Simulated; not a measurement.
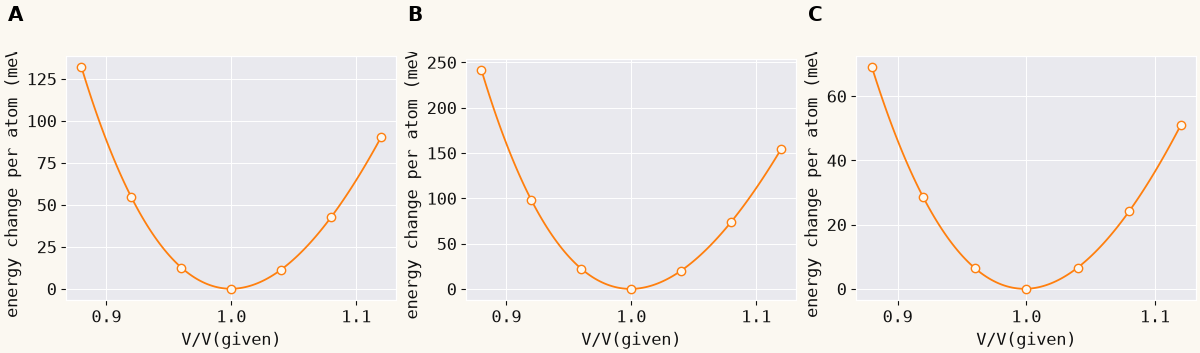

Each panel shows the energy change per atom against V/V(given) for one of these solids: Ru, Fm-3m (No. 225), 13.8 Å³/atom; Sc, P6/mmm (No. 191), 24.5 Å³/atom; V, P6_3/mmc (No. 194), 13.8 Å³/atom.

Method: plane-wave DFT, scalar-relativistic PAW made under PBE with cores redone for the functional, no dispersion; the given relaxed cell is scaled uniformly, energy at zero smearing counts from the unscaled cell, pressure at the given Fermi-Dirac smearing is positive in compression. Level: PBE, spin-polarised. The state reached is without moments.

### Match the panels to the solids.

A is V (energy change per atom from 0 meV to 132 meV, V0 13.83 Å³/atom, B0 174 GPa); B is Ru (energy change per atom from 0 meV to 241 meV, V0 13.83 Å³/atom, B0 306 GPa); C is Sc (energy change per atom from 0.00 meV to 69.04 meV, V0 24.45 Å³/atom, B0 53.4 GPa).

For Ru, limits of the calculation: search for a lower magnetic state is off.

For Sc, limits of the calculation: search for a lower magnetic state is off.

For V, limits of the calculation: search for a lower magnetic state is off.

Run times: 21 timed runs behind this (PBE equation of state) needed 3.3 to 18 s of wall time each (median 11 s), on 2 threads of Arm Neoverse V1. Launch command: `dft run input.yaml --threads 2 --pin off --max-ram 6144MiB --backend cpu --events-out ev --progress --plain --runs-dir out`. The hosts were shared, and the program was a development build.
